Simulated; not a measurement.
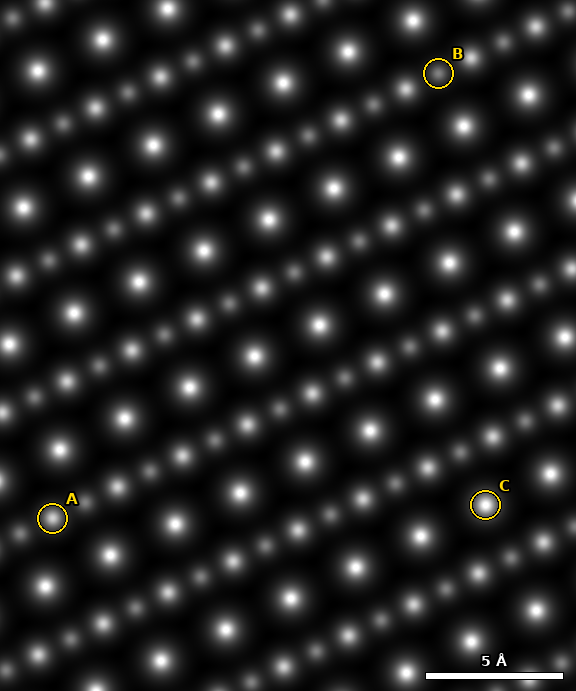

Projected-potential map of SrPd5 (Cmmm, No. 65) along [010]. Computed as the sum of neutral-atom potentials (tabulated electron scattering factors, B = 0.5 Å²) projected along the beam and smoothed by 0.25 Å; brighter is more positive. The display is stretched by a gamma of 0.7; percentages refer to the linear signal. Structure used: the geometry relaxed with DFT, PAW plane waves, lda; the starting structure was generated, so it need not be a known form of this composition.

```cif
data_structure
_symmetry_space_group_name_H-M 'Cmmm'
_symmetry_Int_Tables_number 65
_cell_length_a 5.3261
_cell_length_b 9.1165
_cell_length_c 4.3271
_cell_angle_alpha 90.000
_cell_angle_beta 90.000
_cell_angle_gamma 90.000
_cell_volume 210.10
loop_
_atom_site_label
_atom_site_type_symbol
_atom_site_symmetry_multiplicity
_atom_site_Wyckoff_symbol
_atom_site_fract_x
_atom_site_fract_y
_atom_site_fract_z
_atom_site_occupancy
Pd1 Pd 4 i 0.50000 0.66610 0.00000 1
Pd2 Pd 4 f 0.75000 0.75000 0.50000 1
Pd3 Pd 2 d 0.00000 0.00000 0.50000 1
Sr1 Sr 2 b 0.50000 0.00000 0.00000 1
```

Assign the marked columns.

Answer. A: Pd (2 Pd per 9.12 Å along the beam; about 70 % of the brightest peak). B: Pd (1 Pd per 9.12 Å along the beam; about 35 % of the brightest peak). C: 2 Pd + Sr (2 Pd and 1 Sr per 9.12 Å along the beam; the brightest kind). Brightness is counted from the darkest point of the image.

Run time: the run behind this (6 atoms in its input) took 26 min of wall time on 2 threads of Arm Neoverse N1, with a peak memory of 1.4 GiB. Command: `dft run input.yaml --threads 2 --pin off --max-ram 4096MiB --backend cpu --events-out ev --progress --plain --runs-dir out`. The host was shared, so the time is rough. The program was a development build.
